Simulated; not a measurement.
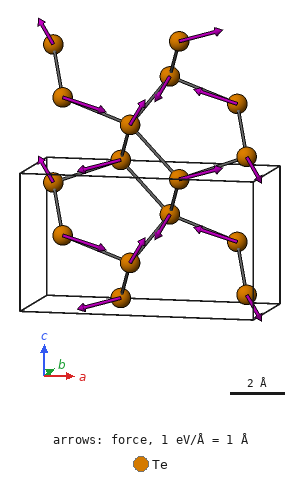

Starting geometry of solid Te (a generated structure, set up in Pnma) (coarse preliminary run) with the computed forces as purple arrows. The picture is a ball-and-stick view of the cell of the calculation, repeated 1 × 1 × 2 with one cell outlined, seen slightly off an axis.

These are results of DFT PBE, scalar-relativistic, plane waves, PAW, not measurements. (plane-wave cutoff 420 eV; k-point mesh 2 × 4 × 4; occupations gaussian; smearing width 0.1 eV; no spin polarisation; cell and atoms relaxed; force threshold 0.04 eV/Å; at most 70 steps)

> Is this structure relaxed? If not, where do the atoms go?

It isn't relaxed: the largest force vector, on Te atoms, is 1.76 eV/Å. The final displacements follow the starting forces only in part (cosine between the two patterns 0.37). After 12 accepted moves (16 points after the start) the energy has fallen by 1182 meV per atom. The largest force component goes from 1.7 to 0.012 eV/Å. Pressure: 40.88 GPa at the start and 0.08 GPa at the end. The line search rejected the trial steps at points 11, 14 of the run, counted from 0. At 2 points the geometry stayed and the basis and grid were re-selected for the new cell (energy shift of 29.6 meV per atom at most each time). The largest moves relative to the cell, 0.50 Å, are those of Te atoms. Cell: a 8.911 → 11.590 Å (+30.1 %), b 4.124 → 4.311 Å (+4.5 %), c 5.177 → 5.273 Å (+1.9 %). Volume +38.5 %. Some distances before and after: Te–Te 3.452 → 4.515 Å, Te–Te 2.743 → 3.279 Å, Te–Te 2.781 → 3.241 Å, Te–Te 2.771 → 3.099 Å. Among the angles between lasting bonds that change: Te–Te–Te 113.6° → 140.4°, Te–Te–Te 102.3° → 86.2°, Te–Te–Te 77.7° → 93.8°. The space group stays Pnma (No. 62). Cost: 6.5 min on 1 thread of Arm Neoverse V1 (shared host), peak memory 0.62 GiB.

Limits of the set-up: the k-point mesh may be coarse for a cell with partly filled bands.
